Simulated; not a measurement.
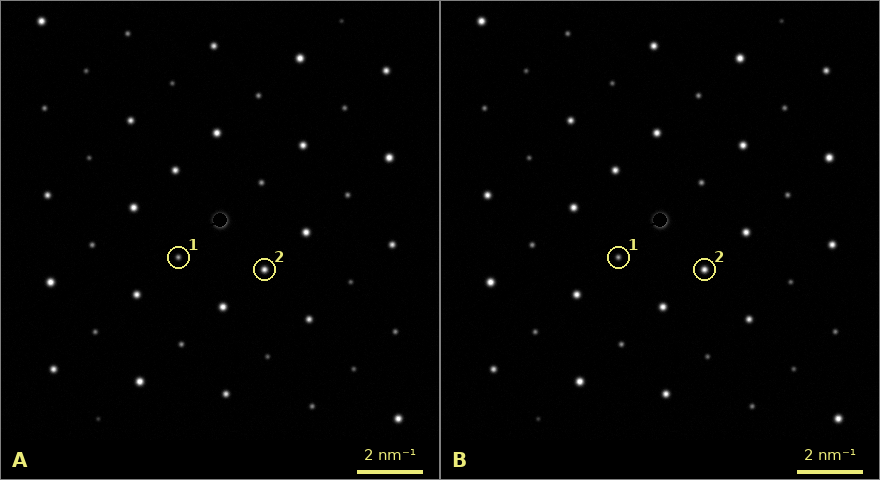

Kinematic electron diffraction patterns (200 kV, B = 0.5 Å², same scale) along [001] of the run's own cell, for the start and the end of one relaxation of CrWO4 with DFT, PAW plane waves, pbe+U. k mesh 4×3×4. The start is a generated model structure, and the relaxation ends in the nearest stationary point of its symmetry, not necessarily the ground state. Spot 1 is 0 -1 0 and spot 2 is 1 0 0 in both.

Start structure:

```
CELL_PARAMETERS angstrom
4.86164 0.00000 0.00000
0.00000 5.80976 0.00000
0.07699 0.00000 5.01234
ATOMIC_POSITIONS crystal
O 0.25280 0.37760 0.10800
O 0.74720 0.37760 0.39200
O 0.74720 0.62240 0.89200
O 0.25280 0.62240 0.60800
O 0.21000 0.09870 0.55680
O 0.79000 0.09870 0.94320
O 0.79000 0.90130 0.44320
O 0.21000 0.90130 0.05680
Cr 0.50000 0.68040 0.25000
Cr 0.50000 0.31960 0.75000
W 0.00000 0.18150 0.25000
W 0.00000 0.81850 0.75000
```

Which pattern belongs to the start structure, and which to the relaxed one?

B is the start: its cell gives d(1) = 5.810 Å, d(2) = 4.861 Å and an angle of 90.0°. The spot positions hardly differ, so the intensities decide: those computed from the start structure match B, and A is the relaxed structure.

Name reflections whose intensity changes strongly on relaxation.

2 -2 0 goes from 60 to 34 % of the strongest spot.

Summarise the relaxation behind the change.

The cell was held fixed; with the mean shift removed, the atoms moved by up to 0.12 Å relative to the cell; the space group stayed P2/c (No. 13); the free energy fell by 23 meV an atom.

Time and hardware: the run behind this (12 atoms in its input) took 2.8 min (wall time) on 2 threads of Arm Neoverse V1, with a peak memory of 0.76 GiB. Command: `dft run input.yaml --threads 2 --pin off --max-ram 4096MiB --backend cpu --events-out ev --progress --plain --runs-dir out`. The host was shared with other jobs. The program was a development build.
